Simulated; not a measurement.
A series of calculations on H$_{3}$OF

Part 1: Relaxation

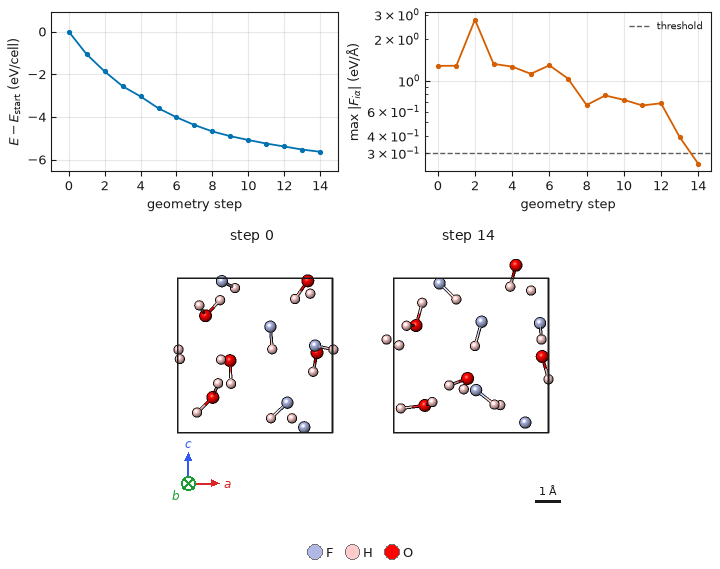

First and last geometry of a relaxation of an amorphous cell of composition H3OF, with the history of the run. The picture is a ball-and-stick view of the cell of the calculation, seen along the b axis.

The cell holds 5 HF + 5 H2O. The run prepares the start of a later molecular dynamics calculation, from a guessed geometry.

These are results of DFT PBE-D3(BJ), scalar-relativistic, plane waves, PAW, not measurements.

Input
```yaml
accuracy: low
crystal:
  lattice:
    - [6.349604, 0.0, 0.0]
    - [0.0, 6.349604, 0.0]
    - [0.0, 0.0, 6.349604]
  atoms:
    - { symbol: F, position: [0.286191, 0.1067452, 0.9799093] }
    - { symbol: H, position: [0.3704768, 0.2188083, 0.9355257] }
    - { symbol: F, position: [0.598901, 0.0377901, 0.6860282] }
    - { symbol: H, position: [0.6108708, 0.055534, 0.5405154] }
    - { symbol: F, position: [0.8178397, 0.1099476, 1.036424] }
    - { symbol: H, position: [0.8568241, 0.1455753, 0.8991542] }
    - { symbol: F, position: [0.887899, 0.3575277, 0.5636995] }
    - { symbol: H, position: [1.0057623, 0.2733982, 0.5379587] }
    - { symbol: F, position: [0.7087193, 0.4111672, 0.1953346] }
    - { symbol: H, position: [0.6029744, 0.4287019, 0.0946238] }
    - { symbol: O, position: [0.1804784, 0.6590577, 0.7567637] }
    - { symbol: H, position: [0.1402279, 0.5281337, 0.8238985] }
    - { symbol: H, position: [0.2745855, 0.7246718, 0.8572968] }
    - { symbol: O, position: [0.2274871, 0.5316126, 0.2293647] }
    - { symbol: H, position: [0.1255854, 0.4738201, 0.1316695] }
    - { symbol: H, position: [0.2616298, 0.4143415, 0.3207433] }
    - { symbol: O, position: [0.8407769, 0.710519, 0.9822409] }
    - { symbol: H, position: [0.738755, 0.6937424, 1.0943942] }
    - { symbol: H, position: [0.7583962, 0.7626125, 0.8649039] }
    - { symbol: O, position: [0.8999, 0.9000208, 0.5185172] }
    - { symbol: H, position: [0.8753348, 0.9860564, 0.394975] }
    - { symbol: H, position: [1.0143099, 0.8079683, 0.4772258] }
    - { symbol: O, position: [0.3385982, 0.892377, 0.4667724] }
    - { symbol: H, position: [0.2804139, 1.0332362, 0.4732204] }
    - { symbol: H, position: [0.3452875, 0.862014, 0.3174351] }
basis:
  ecutwfc: 420.0
kpoints:
  mp_grid: { grid: [1, 1, 1] }
hamiltonian:
  xc: pbe
  dispersion: d3bj
scf:
  occupations: { method: fermi_dirac, width: 0.05 }
  lower_state_search: "off"
relax:
  f_tol: 0.3
  max_steps: 15
  adjacent_minimum: "off"
output:
  write_density: true
  write_potential: true
  elf: true
  volumetric_format: npy
```

Run as
```bash
dft run input.yaml --threads 1 --pin off --max-ram 3072MiB --backend cpu --events-out ev --progress --plain --runs-dir out
```

Question: Did the run converge, and what did it change?

Answer: It converged. H24 moves most: 1.64 Å along [1 0 −1]. Largest moves by element: H 1.64 Å, F 1.33 Å, O 1.15 Å. The lattice vectors keep their values. Among the contacts that change: H8–O20 2.467 → 1.257 Å, H4–O23 2.069 → 1.375 Å, F7–H8 0.934 → 1.109 Å, F3–H4 0.934 → 1.047 Å. New near contacts form: H8–O20 (2.47 → 1.26 Å). Among the angles between lasting bonds that change: H21–O20–H22 104.0° → 111.6°, H15–O14–H16 104.0° → 109.6°, H24–O23–H25 104.0° → 106.4°. The energy falls by 5.629 eV per cell of the calculation in 14 geometry steps. The largest force component goes from 1.3 to 0.25 eV/Å. The run took 17 s on 1 thread of Intel(R) Xeon(R) 6975P-C (Granite Rapids) (shared host), peak memory 0.43 GiB.

| step | E − E(0), meV/atom | largest force component, eV/Å |
| --- | --- | --- |
| 0 | 0.00 | 1.2822 |
| 1 | -42.55 | 1.2841 |
| 2 | -74.60 | 2.7633 |
| 3 | -102.30 | 1.3248 |
| 4 | -121.51 | 1.2657 |
| 5 | -143.77 | 1.1229 |
| 6 | -160.52 | 1.2933 |
| 7 | -175.00 | 1.0370 |
| 8 | -187.06 | 0.6683 |
| 9 | -195.93 | 0.7834 |
| 10 | -203.12 | 0.7288 |
| 11 | -209.75 | 0.6636 |
| 12 | -215.28 | 0.6882 |
| 13 | -221.04 | 0.3928 |
| 14 | -225.16 | 0.2518 |

Limits of the set-up: the program's low-accuracy preset was used; the periodic images lie only 6.3 Å apart, so the values are limited by the cell's size.

Part 2: Dynamics

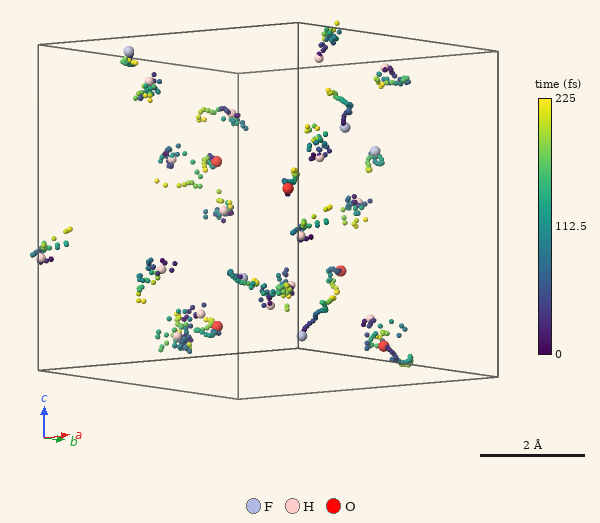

Molecular dynamics of a periodic cell with 5 HF + 5 H2O at 1.233 g/cm³, 225 fs long. Dots mark each atom's position at evenly spaced times, coloured by time; spheres stand at the starting positions. Seen from a free direction in the simulation cell.

Method: DFT PBE-D3(BJ), scalar-relativistic, plane waves, PAW. Settings: plane-wave cutoff 420 eV; k-point mesh 1 × 1 × 1; Fermi-Dirac smearing 0.05 eV; low-accuracy preset; Langevin thermostat (NVT); set temperature 350 K; time step 0.75 fs; friction 0.02 per fs.

What do the traces tell about the motion?

Root-mean-square distances from the starting positions over the second half, with the common drift of all atoms taken out: F 0.53 Å, H 0.45 Å, O 0.38 Å. The heavy atoms stay within a fraction of a molecule's size of their starting places; so short a run doesn't tell a liquid from a solid. Bond changes: one H–O bond breaks at about 136 fs; one H–O bond forms at about 178 fs; one F–H bond forms at about 198 fs. The mean temperature in the second half is 339 K (standard deviation 57 K). The potential energy still changes at the end, so equilibrium isn't shown. The potential energy in the second half lies on average 41.9 meV per atom above the first frame.

Limits of the set-up: the program's low-accuracy preset was used; the periodic images lie only 6.3 Å apart, so the values are limited by the cell's size.

The run took 3.8 min on 1 thread of Intel(R) Xeon(R) 6975P-C (Granite Rapids), with other jobs on the host, peak memory 0.42 GiB.

Part 3: Dynamics

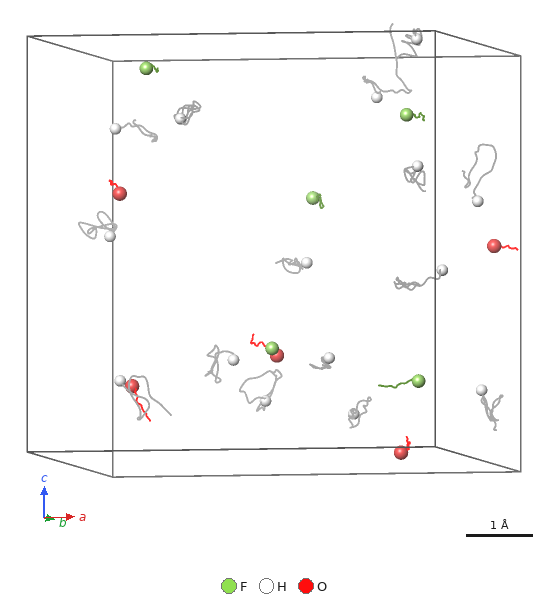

A Born-Oppenheimer molecular dynamics run of a periodic cell with 5 HF + 5 H2O at 1.233 g/cm³, 100 fs long. It starts from the last geometry of an earlier run, with fresh velocities. Lines trace each atom's path, in the colour of its element; spheres stand at the starting positions. Seen from a free direction in the simulation cell.

These are results of DFT PBE-D3(BJ), scalar-relativistic, plane waves, PAW, not measurements. Set-up: plane-wave cutoff 420 eV; k-point mesh 1 × 1 × 1; Fermi-Dirac smearing 0.002 eV; low-accuracy preset; constant energy (NVE); velocities drawn for 350 K; time step 0.5 fs.

**Describe the motion.**

Root-mean-square distances from the starting positions over the second half, with the common drift of all atoms taken out: H 0.51 Å, O 0.40 Å, F 0.35 Å. The heavy atoms stay within a fraction of a molecule's size of their starting places; so short a run doesn't tell a liquid from a solid. Bond changes: one F–H bond breaks at about 50 fs; one H–O bond forms at about 80 fs.

Limits of the set-up: the program's low-accuracy preset was used; the periodic images lie only 6.3 Å apart, so the values are limited by the cell's size.
